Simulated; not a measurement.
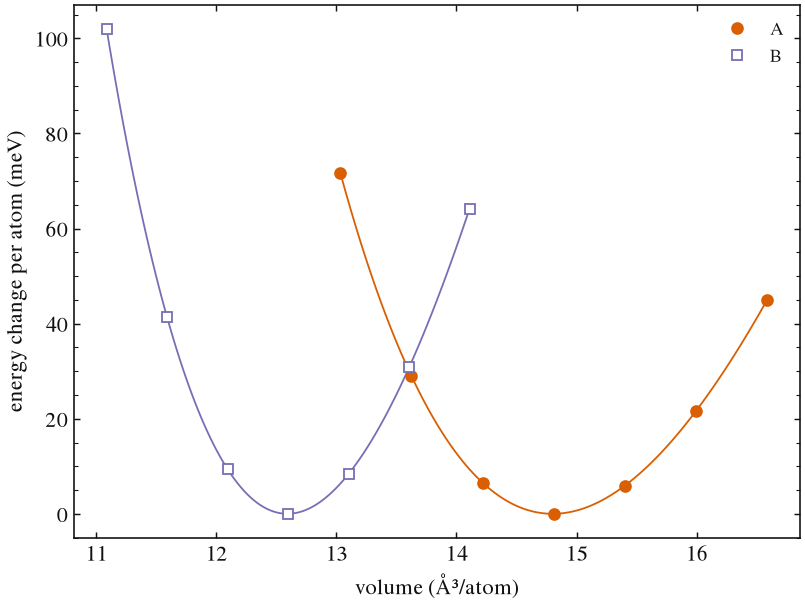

The figure compares two calculations of the energy against volume, each curve from its own zero. The first is for Cu, space group Pm-3m (No. 221).

The cell holds 1 atom.

How it was computed, with an electronic-structure code: plane-wave DFT, scalar-relativistic PAW made under PBE with cores redone for the functional, no dispersion; the given relaxed cell is scaled uniformly, energy at zero smearing counts from the unscaled cell, pressure at the given Fermi-Dirac smearing is positive in compression. Level: LDA, no spin polarisation.

wave cutoff 420 eV; smearing width 0.1 eV; k mesh 15×15×15.

In the second, the level changes from LDA to BLYP, each curve being scaled from that level's own relaxed cell. The second calculation uses k mesh 14×14×14.

> Which of A and B is the second calculation, and what did the change do?

A. The equilibrium volume rises from 12.59 to 14.80 Å³/atom (+18 %) and the bulk modulus falls from 141 to 84 GPa (−40 %). As usual, the local density approximation binds more tightly than this gradient-corrected functional.

V0 and the bulk modulus come from third-order Birch–Murnaghan fits.

Timing: 14 timed runs behind this took 0.8 to 2 s of wall time each (median 1.2 s), on 2 threads of Arm Neoverse N1 or Arm Neoverse V1. The hosts were shared, so the times are rough. The program was a development build.
